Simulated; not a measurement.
Single-point calculation, with input and output: Ga3N2

- system: Ga3N2 (5 atoms in the cell)
- method: DFT PBE, scalar-relativistic, plane waves, PAW, spin-polarised

The structure was made by swapping elements on the sites of another compound; it need not be a known phase. It belongs to a series of runs on one base structure; here: anti-tetradymite type (R-3m, No. 166). Figures and captions count atoms from 1; the log counts them from 0 in places.

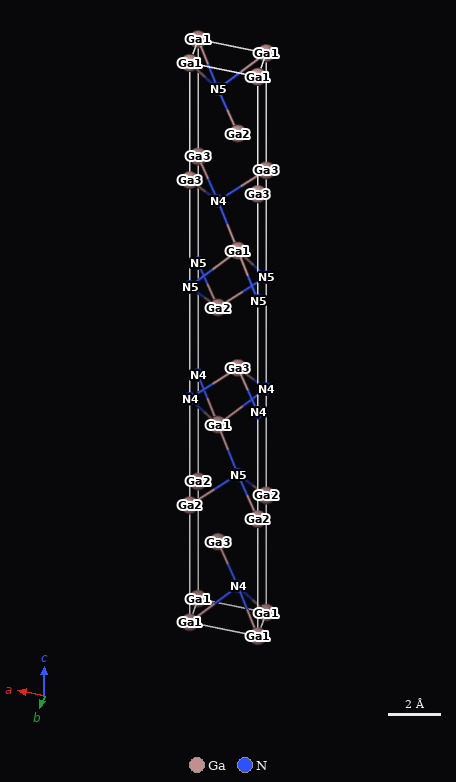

*The structure as given in the input (ball-and-stick view of the cell 3 times as large as that of the calculation, set on its symmetry axes, seen at an oblique angle; atoms are numbered from 1 in the order of the input).*

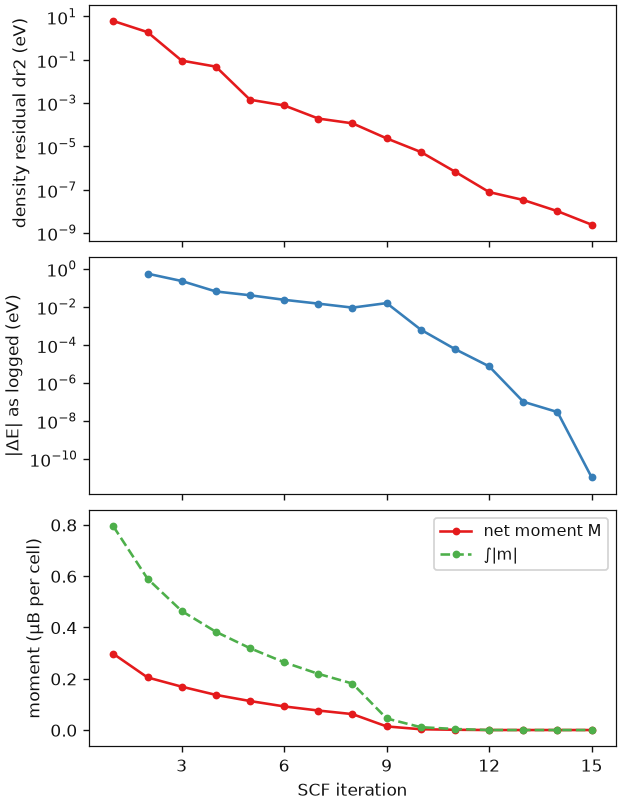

*Convergence of the self-consistent field: density residual dr2, size of the energy change and magnetic moment against the SCF iteration.*

The residual falls at every step. The net moment goes from 0.3 to 0.0 μB per cell, and ∫|m| falls to zero.

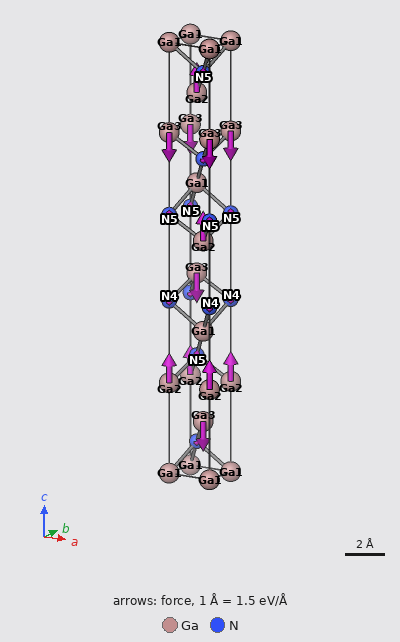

*Forces on the atoms as pink arrows (ball-and-stick view of the cell 3 times as large as that of the calculation, set on its symmetry axes, seen slightly off an axis; atoms are numbered from 1 in the order of the input).*

The largest act on Ga2, Ga3 (2.39 eV/Å). The geometry is not a stationary point of this energy.

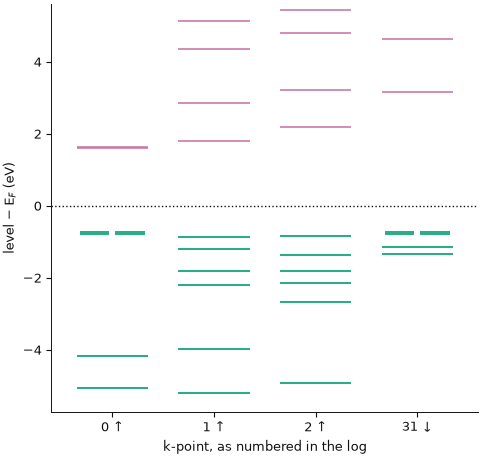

*Kohn–Sham levels near the Fermi level (dotted) at the few k-points that the log prints; levels within 0.02 eV of each other stand side by side.*

The system is metallic on the full mesh.

The input that produced these results follows, with the program's output.

Input:
```yaml
crystal:
  lattice:
    - [1.6160857527, 0.9330475444, 7.4913772325]
    - [-1.6160857527, 0.9330475444, 7.4913772325]
    - [0.0, -1.8660950887, 7.4913772325]
  atoms:
    - { symbol: Ga, position: [0.0, 0.0, 0.0] }
    - { symbol: Ga, position: [0.2095, 0.2095, 0.2095] }
    - { symbol: Ga, position: [0.7905, 0.7905, 0.7905] }
    - { symbol: "N", position: [0.4, 0.4, 0.4], spin: 1.0 }
    - { symbol: "N", position: [0.6, 0.6, 0.6], spin: 1.0 }
basis:
  ecutwfc: 420
kpoints:
  mp_grid: { grid: [6, 6, 6] }
hamiltonian:
  xc: pbe
scf:
  occupations: { method: gaussian, width: 0.1 }
  lower_state_search: "off"
output:
  forces: true
  stress: true
  eigenvalues: true
  populations: true
magnetization:
  spin_polarized: true
```

Launch command:
```bash
dft run input.yaml --threads 1 --pin off --max-ram 2560MiB --backend cpu --events-out ev --progress --plain --runs-dir out
```

Log:
```
basis.fft_grid_basis auto: the FFT boxes are laid along the combinations [[1, 0, -1], [0, 1, -1], [0, 0, 1]] of the cell's own vectors, 3.232, 3.232 and 7.720 Å long. The dense box has 24×24×54 points. Along the cell's own vectors, as sized, it would have 54×54×54, 5.06 times as many. Of the 12 symmetry operations that the crystal satisfies within crystal.symmetry.tolerance (time reversal apart; of a slab, those that keep its plane) the dense box along the cell's own vectors carries 12, and the one as laid loses 8 of those. basis.fft_grid_basis: typed keeps the cell's own vectors: state it where this run's energies or levels are differenced outside the engine with another run's, or held beside a run that keeps those vectors.
Engine: dft, x86_64-unknown-linux-gnu
Pseudopotentials: kind: paw
Pseudopotential: Ga, paw, valence charge 13, recommended cutoff 420 eV (normal), Ga.paw
Pseudopotential: N, paw, valence charge 5, recommended cutoff 420 eV (normal), N.paw
Functional definition: PBE
  parameter kappa = 0.804
  parameter beta = 0.06672455060314922
  exchange = pbe_x(kappa = kappa, mu = beta*pi^2/3)
  correlation = pbe_c(beta = beta)
Crystal: 5 atoms, lattice volume = 67.777 Å³
Basis set: ecut = 420 eV, 1333 PW (Γ), FFT grids on a1−a3, a2−a3, a3, exchange–correlation on 48×48×108 points (8 copies of the dense FFT grid, shifted against one another)
Bands: 31, of which v1, the nominal top of the filled ones, is band 25 counted from 1 (24 counted from 0)
Symmetry: 12 space group operations
Space group: R-3m (ITA 166), of the structure as read, at distance tolerance 4.1e-5 Å
Magnetic group: BNS 166.97 (UNI 1327), of the structure as read, at distance tolerance 4.1e-5 Å
k-points: 32 of 216
Non-local potential: Ga, projectors of the file, l = 0: 2, l = 1: 2, l = 2: 3, l = 3: 1
Non-local potential: N, projectors of the file, l = 0: 2, l = 1: 2, l = 2: 1
PAW form: soft (Blöchl's): semilocal exchange-correlation on the pseudo side does not see the compensation charge
PAW one-centre angular grid: Ga, 590 points (default); XC on 64 Gauss nodes
PAW one-centre angular grid: N, 110 points (default); XC on 64 Gauss nodes
Initial density: superposition of atomic densities (chi_scale 0.1, normalization cell, long waves kept (reshape's long-wave potential 0.76 eV rms))
Starting moments: Σ|m| = 2 μB on 2 of 5 sites
Initial wavefunctions: pseudopotential atomic-orbital guess
Functional: x = pbe(κ = 0.804, μ = 0.2195149727645171), c = pbe(β = 0.06672455060314922)
SCF iter   1: F=—  HF=-12116.068123 eV  |F-HF|=—  |Δ(HF+E_count)|=         —  Δρ=4.17e-2 (↑4.17e-2 ↓4.02e-2)  dr2=6.17e0  dr2_m=5.18e-1  M=0.297 μB ∫|m|=0.794 μB  β_m=0.30  ethr=3.10e-3  ⟨swp⟩=5.2  Hψ=7540  notcnv=0
preconditioner: auto → Resta (q_TF=auto, 2.585 Å⁻¹)  ε∞=5.0  [insulator: Δε(μ)=0.100 eV  Ē_g=15.807 eV  σ=0.100 eV  W_gap=0.52  n_scr=24 (ndim 8)  ℏωp=31.6 eV  f_vac=0.000  D(μ)=1.12/eV (n_scr^D=4)  ε∞_Penn≈5.0]
spin=Collinear: Resta preconditioning applied to the charge; magnetization (m = ρ↑ − ρ↓) channel mixes plain (no charge-response kernel on spin).
SCF iter   2: F=—  HF=-12115.506151 eV  |F-HF|=—  |Δ(HF+E_count)|=   5.62e-1  Δρ=3.28e-2 (↑2.99e-2 ↓3.28e-2)  dr2=1.89e0  dr2_m=3.64e-1  M=0.205 μB ∫|m|=0.590 μB  β_m=0.30  ethr=3.10e-3  ⟨swp⟩=2.0  Hψ=2799  notcnv=0  defer=102
preconditioner: auto → Kerker (q_TF=auto, 2.585 Å⁻¹)  [metal: Δε(μ)=0.057 eV  Ē_g=15.714 eV  σ=0.100 eV  W_gap=0.30  n_scr=24 (ndim 8)  ℏωp=31.6 eV  f_vac=0.000  D(μ)=1.04/eV (n_scr^D=2)]
spin=Collinear: Kerker preconditioning applied to the charge; magnetization (m = ρ↑ − ρ↓) channel mixes plain (no charge-response kernel on spin).
SCF iter   3: F=—  HF=-12115.274662 eV  |F-HF|=—  |Δ(HF+E_count)|=   2.31e-1  Δρ=2.09e-2 (↑2.09e-2 ↓2.06e-2)  dr2=9.15e-2  dr2_m=2.32e-1  M=0.169 μB ∫|m|=0.464 μB  β_m=0.30  ethr=3.10e-3  ⟨swp⟩=2.3  Hψ=2568  notcnv=0  defer=102
SCF iter   4: F=—  HF=-12115.339805 eV  |F-HF|=—  |Δ(HF+E_count)|=   6.51e-2  Δρ=1.60e-2 (↑1.60e-2 ↓1.53e-2)  dr2=4.82e-2  dr2_m=1.41e-1  M=0.137 μB ∫|m|=0.383 μB  β_m=0.30  ethr=1.87e-4  ⟨swp⟩=1.7  Hψ=2581  notcnv=0  defer=107
SCF iter   5: F=—  HF=-12115.380922 eV  |F-HF|=—  |Δ(HF+E_count)|=   4.11e-2  Δρ=1.18e-2 (↑1.18e-2 ↓1.17e-2)  dr2=1.43e-3  dr2_m=8.49e-2  M=0.113 μB ∫|m|=0.319 μB  β_m=0.30  ethr=9.84e-5  ⟨swp⟩=2.0  Hψ=2512  notcnv=0  defer=107
SCF iter   6: F=—  HF=-12115.404641 eV  |F-HF|=—  |Δ(HF+E_count)|=   2.37e-2  Δρ=9.28e-3 (↑9.25e-3 ↓9.28e-3)  dr2=7.78e-4  dr2_m=5.29e-2  M=0.092 μB ∫|m|=0.264 μB  β_m=0.30  ethr=2.92e-6  ⟨swp⟩=2.0  Hψ=3444  notcnv=0  defer=107
SCF iter   7: F=—  HF=-12115.419582 eV  |F-HF|=—  |Δ(HF+E_count)|=   1.49e-2  Δρ=7.39e-3 (↑7.25e-3 ↓7.39e-3)  dr2=1.93e-4  dr2_m=3.32e-2  M=0.076 μB ∫|m|=0.219 μB  β_m=0.30  ethr=1.59e-6  ⟨swp⟩=2.0  Hψ=3476  notcnv=0  defer=107
Mixer restart at iter 7: flushing history
spin-set hold released at iteration 7 (site moments contracting): the magnetisation degrees of freedom join the quasi-Newton model from the next iteration; the mixer history was flushed
SCF iter   8: F=—  HF=-12115.428771 eV  |F-HF|=—  |Δ(HF+E_count)|=   9.19e-3  Δρ=5.87e-3 (↑5.79e-3 ↓5.87e-3)  dr2=1.16e-4  dr2_m=2.11e-2  M=0.062 μB ∫|m|=0.181 μB  β_m=0.56  ethr=3.95e-7  ⟨swp⟩=2.6  Hψ=3521  notcnv=0  defer=107
SCF iter   9: F=—  HF=-12115.444702 eV  |F-HF|=—  |Δ(HF+E_count)|=   1.59e-2  Δρ=1.11e-3 (↑1.08e-3 ↓1.11e-3)  dr2=2.34e-5  dr2_m=7.37e-4  M=0.014 μB ∫|m|=0.045 μB  β_m=0.62  ethr=2.38e-7  ⟨swp⟩=3.0  Hψ=3995  notcnv=0  defer=109
SCF iter  10: F=—  HF=-12115.445339 eV  |F-HF|=—  |Δ(HF+E_count)|=   6.37e-4  Δρ=2.37e-4 (↑2.37e-4 ↓2.36e-4)  dr2=5.52e-6  dr2_m=3.31e-5  M=0.003 μB ∫|m|=0.011 μB  β_m=0.72  ethr=4.78e-8  ⟨swp⟩=2.9  Hψ=4155  notcnv=0  defer=110
SCF iter  11: F=—  HF=-12115.445400 eV  |F-HF|=—  |Δ(HF+E_count)|=   6.06e-5  Δρ=7.82e-5 (↑7.47e-5 ↓7.82e-5)  dr2=6.80e-7  dr2_m=3.45e-6  M=0.001 μB ∫|m|=0.004 μB  β_m=0.84  ethr=1.13e-8  ⟨swp⟩=2.4  Hψ=3494  notcnv=0  defer=110
iter 12 did not close the SCF: its close was put off for a magnetic moment that had not settled (scf_convergence_deferred on its scf_iter line)
SCF iter  12: F=-12115.445407 eV  HF=-12115.445407 eV  |F-HF|=1.22e-9  |Δ(HF+E_count)|=   7.49e-6  Δρ=8.71e-6 (↑7.75e-6 ↓8.71e-6)  dr2=7.77e-8  dr2_m=3.45e-8  M=0.000 μB ∫|m|=0.000 μB  β_m=0.92  ethr=2.04e-10  ⟨swp⟩=8.0  Hψ=11229  notcnv=0
iter 13 did not close the SCF: its close was put off for a magnetic moment that had not settled (scf_convergence_deferred on its scf_iter line)
SCF iter  13: F=-12115.445407 eV  HF=-12115.445407 eV  |F-HF|=8.68e-8  |Δ(HF+E_count)|=   1.03e-7  Δρ=4.68e-6 (↑3.91e-6 ↓4.68e-6)  dr2=3.35e-8  dr2_m=1.38e-9  M=0.000 μB ∫|m|=0.000 μB  β_m=0.74  ethr=1.59e-10  ⟨swp⟩=2.2  Hψ=7219  notcnv=0
iter 14 did not close the SCF: its close was put off for a magnetic moment that had not settled (scf_convergence_deferred on its scf_iter line)
SCF iter  14: F=-12115.445407 eV  HF=-12115.445407 eV  |F-HF|=5.64e-9  |Δ(HF+E_count)|=   2.96e-8  Δρ=1.39e-6 (↑1.39e-6 ↓1.27e-6)  dr2=1.02e-8  dr2_m=2.85e-10  M=0.000 μB ∫|m|=0.000 μB  β_m=0.87  ethr=6.84e-11  ⟨swp⟩=2.2  Hψ=6871  notcnv=0
SCF iter  15: F=-12115.445407 eV  HF=-12115.445407 eV  |F-HF|=1.48e-9  |Δ(HF+E_count)|=  1.09e-11  Δρ=9.52e-7 (↑9.52e-7 ↓7.24e-7)  dr2=2.43e-9  dr2_m=3.29e-11  M=-0.000 μB ∫|m|=0.000 μB  ethr=2.09e-11  ⟨swp⟩=1.5  Hψ=5835  notcnv=0
WARN: the starting moments were not kept: the SCF closed with an absolute magnetisation of 1.1e-5 μB, where they sum to 2 μB in size (2 sites). That is at most 0.1 of that sum. Measured as dr2_m measures the in/out step, that magnetisation stands 1.6e-11 eV from none, at or under the dr2_threshold of 1.0e-7 eV: it is no larger than a step whose dr2_m would equal this threshold. The system may hold no moment; this SCF shows only that its start led to no more than that. To try another start: raise the starting moments (crystal.atoms[].spin, magnetization.per_species, magnetization.initial_magnetization, or on a non-collinear deck that types none of these the spinor_matrix: blocks that start its atoms; where the total moment is fixed, keep their sum and leave initial_magnetization as it is; typed ones take the place of any that the run laid by itself, positive ones on a crystal's lanthanoids without a Hubbard term where scf.initial_density.shell_occupations: [] is typed) or, if the notice of its spin-set hold's release reads "site moments contracting" or "site moments show no strong build", lengthen the hold (scf.mixing.spin_hold: { on: { confirm: 4 } }). Each may lead to a state that holds a moment. A second SCF, from the converged charge density, with the starting moments and any scf.initial_density.shell_occupations laid on it anew, would have followed, and was not run: the deck does not ask for one (magnetization.retry_lost_moments is false, the default). To let it run, set magnetization.retry_lost_moments: true and run the deck again, where that key's refused combinations let it; where memory then withholds it, that run's warning says so.
SCF 1 converged in 15 iterations: F = -12115.445407 eV  dr2 = 2.43e-9
  greatest PAW one-centre occupation: 0.996 electrons in one spin orbital (limit 2), on the Ga atom at site 0 (counted from 0), in its partial waves of l = 2
SCF converged after 15 iterations
Magnetization: -0.0000 μB (24.5000 up, 24.5000 down)
Absolute magnetization: 0.0000 μB (∫|ρ↑−ρ↓|, with the PAW one-centre terms)
Spin contamination: 0.0000 ħ² per cell (⟨S²⟩ above its minimum at these occupations)
Per-site moments (μB) at R_I (Å): [(5.070031393702144e-7, 0.987172071419308), (-2.743064875751466e-7, 0.9345604137209412), (-2.743064875997151e-7, 0.9345604137209409), (-2.3079872816452812e-6, 0.9345604137209409), (-2.307987281611919e-6, 0.9345604137209412)]
Free energy (F): -12115.445407 eV
Harris-Foulkes:  -12115.445407 eV  (|F-HF|=1.48e-9)
Internal energy: -12115.439845 eV  (E = F + TS)
E sigma→0 (E₀):  -12115.442626 eV
Entropy (-TS):   -0.005562 eV (-1.112 meV/atom)
Fermi energy:    9.663533 eV
--- Per-component energies (eV) ---
  E_band       = -77.229858
  E_kinetic    = 590.711450
  E_local      = -5570.200270  (includes V_loc(G=0)·N_el)
  E_nonlocal   = 1370.429197
  E_hartree    = 2565.674359
  E_xc         = -321.254825
  E_vxc        = -318.691043  (∫ρ·V_xc dr)
  E_paw        = -6225.335436  (= ΣΔE_a)
  E_vpaw       = -1280.827067  (= ΣTr[D̂ρ^β])
  E_aug_tail   = -0.000160  (compensation charges beyond the density's cutoff)
  E_ewald      = -4525.464160
  E_smearing   = -0.005562  (= −TS)
  E_closure    = 0.000000  (closes the sum)
  Σ components = -12115.445407   (vs F -12115.445407, Δ=0.00e0)
--- Forces (eV/Å), atoms counted from 1 ---
  atom   1  Ga    -0.00000000     0.00000000     0.00000000
  atom   2  Ga     0.00000000     0.00000000     2.39119426
  atom   3  Ga    -0.00000000    -0.00000000    -2.39119426
  atom   4  N      0.00000000    -0.00000000    -0.39255350
  atom   5  N     -0.00000000     0.00000000     0.39255350
  max |Σ_I F_I| component: 9.25e-18 eV/Å
--- Stress (GPa, compression-positive) ---
      -12.064407      -0.000000       0.000000
       -0.000000     -12.064407      -0.000000
        0.000000      -0.000000     -23.902966
  P = ⅓ Tr σ = -16.0106 GPa (-160.106 kbar)
--- Band table (eV; the first three rows and the last of 64) ---
  k-point 0 ↑: bands = ["-5.5317", "-5.2338", "-5.2338", "-5.2021", "-5.1487", "-5.1367", "-5.1367", "-5.1270", "-5.1270", "-5.0613", "-5.0613", "-4.9030", "-4.8943", "-4.8943", "-4.8010", "-4.8010", "-4.6211", "0.1856", "4.6004", "5.4995", "8.8852", "8.8852", "8.9503", "8.9503", "11.2684", "11.3074", "15.6699", "15.9040", "17.0128", "17.0128", "17.7486"]
  k-point 1 ↑: bands = ["-5.4238", "-5.3566", "-5.2145", "-5.2033", "-5.1759", "-5.1426", "-5.1292", "-5.1183", "-5.0904", "-5.0452", "-5.0262", "-4.9177", "-4.9010", "-4.8959", "-4.7947", "-4.7018", "-4.1135", "0.7117", "4.4735", "5.6995", "7.4703", "7.8531", "8.4515", "8.7857", "11.4580", "12.5257", "14.0306", "14.7912", "15.9985", "16.3134", "17.2579"]
  k-point 2 ↑: bands = ["-5.6144", "-5.3476", "-5.2444", "-5.1694", "-5.1558", "-5.1405", "-5.1344", "-5.0959", "-5.0684", "-4.9707", "-4.9508", "-4.9191", "-4.8816", "-4.8766", "-4.7939", "-4.0061", "-3.2497", "2.1572", "3.5600", "4.7373", "7.0014", "7.5337", "7.8643", "8.2891", "8.8334", "11.8651", "12.8845", "14.4576", "15.1018", "15.4772", "16.8459"]
  k-point 31 ↓: bands = ["-5.4026", "-5.2296", "-5.2296", "-5.2001", "-5.1387", "-5.1387", "-5.1363", "-5.1363", "-5.0685", "-5.0530", "-5.0530", "-4.9486", "-4.8971", "-4.8971", "-4.8789", "-4.7996", "-4.7996", "0.9212", "2.6710", "8.3386", "8.5217", "8.8925", "8.8925", "8.9434", "8.9434", "12.8130", "14.2987", "16.6042", "16.6042", "18.6092", "19.2744"]
--- Löwdin populations: 5 sites ---
  site symbol       q [e]    m [muB]
     0     Ga     12.3454     0.0000
     1     Ga     12.6394    -0.0000
     2     Ga     12.6394    -0.0000
     3      N      5.6425    -0.0000
     4      N      5.6425    -0.0000
  spilling = 0.001850 (of n_electrons = 49.000000)
```

File populations.tsv:
```
# site	symbol	l	j	q_up	q_dn
# orbitals = lowdin
# n_electrons = 49.000000
# spilling = 0.001850
0	Ga	0_4S	-	0.520868	0.520867
0	Ga	1_4P	-	0.654776	0.654775
0	Ga	2_3D	-	4.997055	4.997055
1	Ga	0_4S	-	0.549584	0.549584
1	Ga	1_4P	-	0.776973	0.776974
1	Ga	2_3D	-	4.993160	4.993160
2	Ga	0_4S	-	0.549584	0.549584
2	Ga	1_4P	-	0.776973	0.776974
2	Ga	2_3D	-	4.993160	4.993160
3	N	0_2S	-	0.811954	0.811954
3	N	1_2P	-	2.009311	2.009314
4	N	0_2S	-	0.811954	0.811954
4	N	1_2P	-	2.009311	2.009314
```

Results in brief:

| quantity | value |
| --- | --- |
| outcome | converged |
| space group (tolerance 0.01 Å) | R-3m (166) |
| electrons treated | 49 |
| free energy | −12115.4454 eV |
| Fermi energy | 9.664 eV |
| gap on the k-point mesh | none (metallic) |
| net moment of the cell | 0.00 μB |
| integrated absolute moment | 0.00 μB |
| pressure | −16.01 GPa |
| largest force (length of the vector) | 2.391 eV/Å |
| hardware | 1 thread of Intel Xeon (Granite Rapids), 192 GiB of memory available, shared host |
| wall time | 6.8 s |
| peak memory | 0.42 GiB |

Warnings of the run: starting moments were lost or changed.
